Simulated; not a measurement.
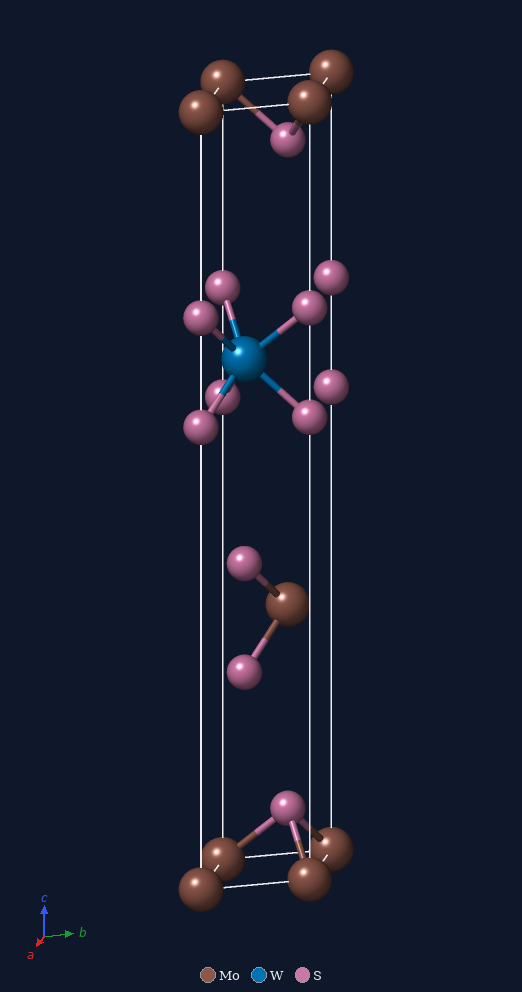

An orthographic ball-and-stick view of the structure, slightly off an axis. The conventional unit cell is drawn as a box. Cell: a = 3.19 Å, b = 3.19 Å, c = 22.34 Å, α = 90.00°, β = 90.00°, γ = 120.00°.

The cell started as a structure type filled with these elements by a generator (whether the compound takes this form wasn't checked). Earlier steps of the study may have refined or changed the cell and positions. It went into a calculation with the program.

Notes on the structure:

Answer. Chemical formula Mo₂WS₆. Its lattice is primitive hexagonal, its space group P3m1 (No. 156). In the cell are 2 Mo, 1 W, 6 S, which makes 1 formula unit. Each Mo is bonded to six S in a trigonal prismatic arrangement at about 2.4 Å. About every W there are six S in a trigonal prismatic arrangement at about 2.4 Å. Some metal-metal contacts may not be counted. Numbers of contacts at bonding distance: S 3. Some metal-metal contacts may not be counted. The contacts within bonding distance build MoS2 and WS2 layers parallel to (001).

Method used: DFT r2SCAN, scalar-relativistic, plane waves, PAW. It ran with a plane-wave cutoff of 500 eV, k-points on a 12×12×2 grid, Gaussian smearing of 0.02 eV, no spin polarisation.

Predict the gap.

Answer. A semiconductor at this level, with a gap of 1.44 eV, indirect.

Predict the Bader charges.

Answer. Mo +1.32 e; W +1.46 e; S -0.73 to -0.66 e.

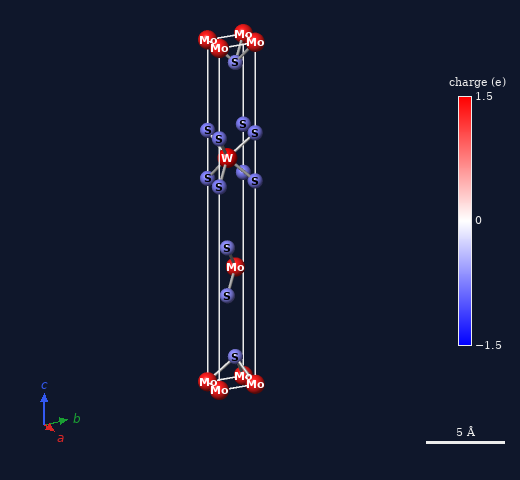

The atoms coloured by those charges. The run's cell of 9 atoms is drawn, so axes and origin can differ from the first picture.

Is this the optimised geometry for these settings?

Answer. No. The largest force is 0.27 eV/Å, on S. The pressure is -1.3 GPa, so the cell would contract. The stress isn't hydrostatic: its largest component is 2.1 GPa in size.

Cost: the r2SCAN single point behind this (9 atoms in its input) needed 4 min (wall time) on 4 threads of Arm Neoverse N1, with a peak memory of 1.7 GiB. Command: `dft run input.yaml --threads 4 --pin off --max-ram 8192MiB --backend cpu --events-out ev --progress --plain --runs-dir out`. The host was shared, and the program was a development build.
